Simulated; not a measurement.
System: Y (space group Pm-3m).

How it was computed, with an electronic-structure code: plane-wave DFT, scalar-relativistic PAW made under PBE with cores redone for the functional, no dispersion; the given relaxed cell is scaled uniformly, energy at zero smearing counts from the unscaled cell, pressure at the given Fermi-Dirac smearing is positive in compression. All runs: no spin polarisation.

smearing width 0.1 eV; k mesh 11×11×11.

Settings that differ: r2SCAN: wave cutoff 500 eV; PBE: wave cutoff 420 eV; V(given) differs: r2SCAN 34.86 Å³/atom, PBE 35.03 Å³/atom.

What does the calculation give for the pressure against V/V(given), with one curve for each functional? The cases: r2SCAN; PBE.

The fitted equilibrium volumes, smallest first, are r2SCAN 34.51, PBE 34.73 Å³/atom. The fitted bulk moduli, smallest first, are PBE 27.1, r2SCAN 27.8 GPa. For r2SCAN, the pressure falls from 3.94 GPa at V/V(given) 0.88 to −2.61 GPa at 1.12, and changes sign near 1.00. For PBE, the pressure falls from 4.01 GPa at V/V(given) 0.88 to −2.55 GPa at 1.12, and changes sign near 1.00.

r2SCAN:
```json
{"V/V(given)": "0.88", "pressure (GPa)": "3.94"}
{"V/V(given)": "0.92", "pressure (GPa)": "2.37"}
{"V/V(given)": "0.96", "pressure (GPa)": "1.02"}
{"V/V(given)": "1.00", "pressure (GPa)": "-0.14"}
{"V/V(given)": "1.04", "pressure (GPa)": "-1.11"}
{"V/V(given)": "1.08", "pressure (GPa)": "-1.93"}
{"V/V(given)": "1.12", "pressure (GPa)": "-2.61"}
```

PBE:
```json
{"V/V(given)": "0.88", "pressure (GPa)": "4.01"}
{"V/V(given)": "0.92", "pressure (GPa)": "2.41"}
{"V/V(given)": "0.96", "pressure (GPa)": "1.06"}
{"V/V(given)": "1.00", "pressure (GPa)": "-0.09"}
{"V/V(given)": "1.04", "pressure (GPa)": "-1.05"}
{"V/V(given)": "1.08", "pressure (GPa)": "-1.86"}
{"V/V(given)": "1.12", "pressure (GPa)": "-2.55"}
```

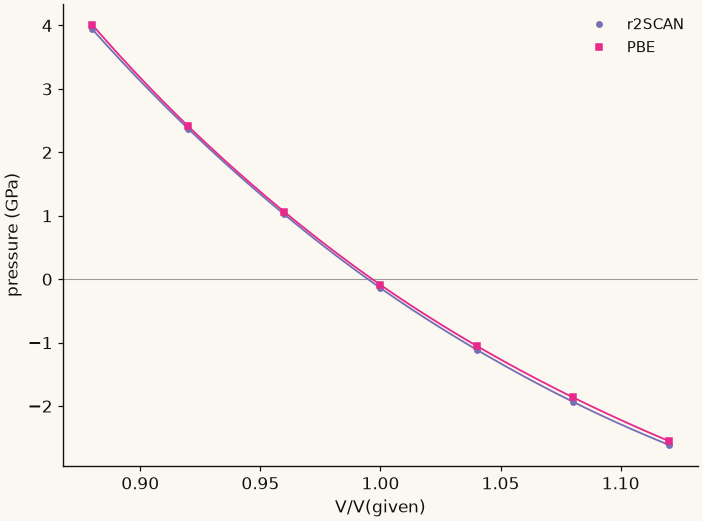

Wall times: PBE equation of state (7 runs), 2 to 3.2 s each; r2SCAN equation of state (7 runs), 4.1 to 7.1 s each. They ran on one thread of Intel Xeon Platinum 8259CL (Skylake/Cascade Lake). Launch command: `dft run input.yaml --threads 1 --pin off --max-ram 3584MiB --backend cpu --events-out ev --progress --plain --runs-dir out`. Each time covers all that its run computed. The hosts were shared, and the program was a development build.
